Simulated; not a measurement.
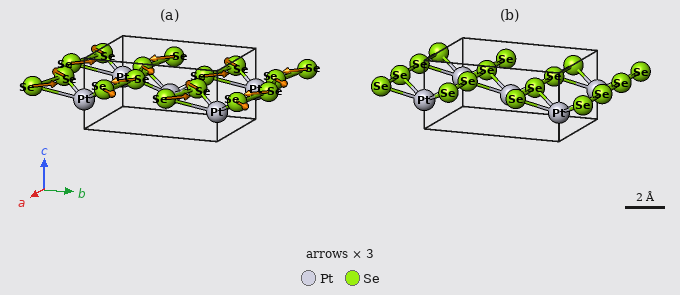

The structure of solid PtSe2 (a generated structure, set up in Pba2) (coarse preliminary run) before (left) and after (right) a relaxation, at one scale. The orange arrows give the displacements (the part carried along by the change of the cell is left out), magnified 3 times.

The picture is a ball-and-stick view of the cell of the calculation, seen slightly off an axis.

These are results of DFT PBE, scalar-relativistic, plane waves, PAW, not measurements.

Input
```yaml
crystal:
  lattice:
    - [5.42506877, 0.0, 0.0]
    - [0.0, 7.47891056, 0.0]
    - [0.0, 0.0, 3.78991425]
  atoms:
    - { symbol: Pt, position: [0.0, 0.0, 0.42001587] }
    - { symbol: Pt, position: [0.5, 0.5, 0.42001587] }
    - { symbol: Se, position: [0.31305101, 0.7044885, 0.6579793] }
    - { symbol: Se, position: [0.68694899, 0.2955115, 0.6579793] }
    - { symbol: Se, position: [0.18694899, 0.2044885, 0.6579793] }
    - { symbol: Se, position: [0.81305101, 0.7955115, 0.6579793] }
basis:
  ecutwfc: 420
kpoints:
  mp_grid: { grid: [4, 4, 4] }
hamiltonian:
  xc: pbe
scf:
  occupations: { method: gaussian, width: 0.1 }
  lower_state_search: "off"
output:
  forces: true
  stress: true
  eigenvalues: true
relax:
  adjacent_minimum: "off"
  f_tol: 0.04
  max_steps: 70
  cell: { stress_tol: 0.4 }
```

Run as
```bash
dft run input.yaml --threads 1 --pin off --max-ram 2560MiB --backend cpu --events-out ev --progress --plain --runs-dir out
```

**Describe what moved and what it gained.**

Over 9 accepted moves (10 points after the start) the energy falls by 852 meV per atom. Largest force component: 7.4 eV/Å at the start, 0.03 eV/Å at the end. The pressure goes from 23.91 to 0.00 GPa. The SCF was repeated once at an unchanged geometry on a basis and grid sized afresh for the cell, which shifted the energy by 0.1 meV per atom at most. The largest moves relative to the cell, 0.48 Å, are those of Se3, Se4, Se5 and Se6. Se3 goes along [−3 2 0]. Pt stays in place. Cell: a 5.425 → 5.385 Å (−0.7 %), b 7.479 → 7.565 Å (+1.1 %), c 3.790 → 3.680 Å (−2.9 %). Volume −2.5 %. Among the contacts that change: Pt1–Se3 2.930 → 2.479 Å, Pt1–Se5 2.045 → 2.480 Å, Se3–Se6 2.797 → 2.692 Å. Bond angles that change, for instance: Se3–Se6–Se3 151.8° → 179.8°, Pt1–Se6–Se3 72.6° → 57.1°, Se3–Pt2–Se4 127.7° → 138.8°. The space group (tolerance 0.01 Å) goes from Pba2 (No. 32) to Cmm2 (No. 35).

Limits of the set-up: the k-point mesh is coarse for a cell with partly filled bands; layers or molecules are held without a dispersion correction, so any spacing between them is unreliable.

Timing: the PBE cell relaxation behind this (6 atoms in its input) took 5.2 min of wall time on one thread of Arm Neoverse V1, with a peak memory of 0.47 GiB. The host was shared, and the program was a development build.
